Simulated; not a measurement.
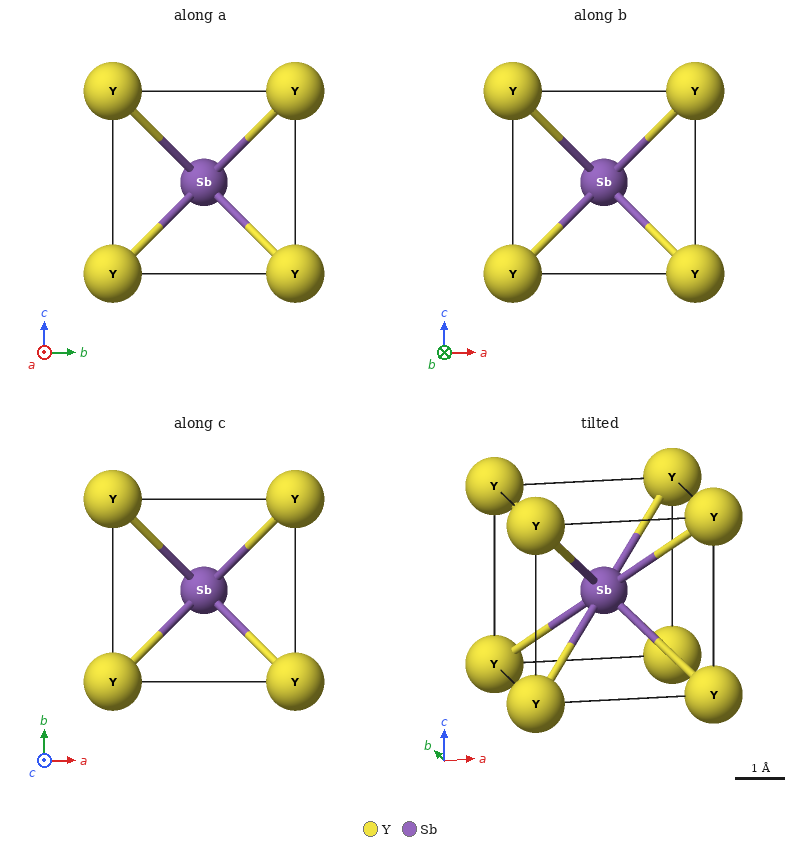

We look at a ball-and-stick model of the crystal along the a axis, along the b axis, along the c axis and slightly off an axis. The lines enclose the conventional unit cell; boundary atoms appear with their images.

Lattice parameters: a = 3.8024 Å, b = 3.8024 Å, c = 3.8024 Å, α = 90.000°, β = 90.000°, γ = 90.000°.

### Reconstruct the structure as a CIF with its space group and independent sites.

```cif
data_structure
_symmetry_space_group_name_H-M 'P m -3 m'
_symmetry_Int_Tables_number 221
_cell_length_a 3.8024
_cell_length_b 3.8024
_cell_length_c 3.8024
_cell_angle_alpha 90.000
_cell_angle_beta 90.000
_cell_angle_gamma 90.000
_cell_volume 54.98
loop_
_atom_site_label
_atom_site_type_symbol
_atom_site_symmetry_multiplicity
_atom_site_Wyckoff_symbol
_atom_site_fract_x
_atom_site_fract_y
_atom_site_fract_z
_atom_site_occupancy
Y1 Y 1 a 0.0000 0.0000 0.0000 1
Sb1 Sb 1 b 0.5000 0.5000 0.5000 1
```

Source of the structure: a structure type filled with these elements by a generator (whether the compound takes this form wasn't checked). Earlier steps of the study may have refined or changed the cell and positions. The program was used for an electronic-structure calculation on it.

Cost: the PBE single point behind this (2 atoms in its input) took 3.3 s on 4 threads (processor not recorded). The command was `dft run input.yaml --threads 4 --pin off --max-ram 3686MiB --backend cpu --events-out ev --progress --plain --runs-dir out`. The program was a development build.
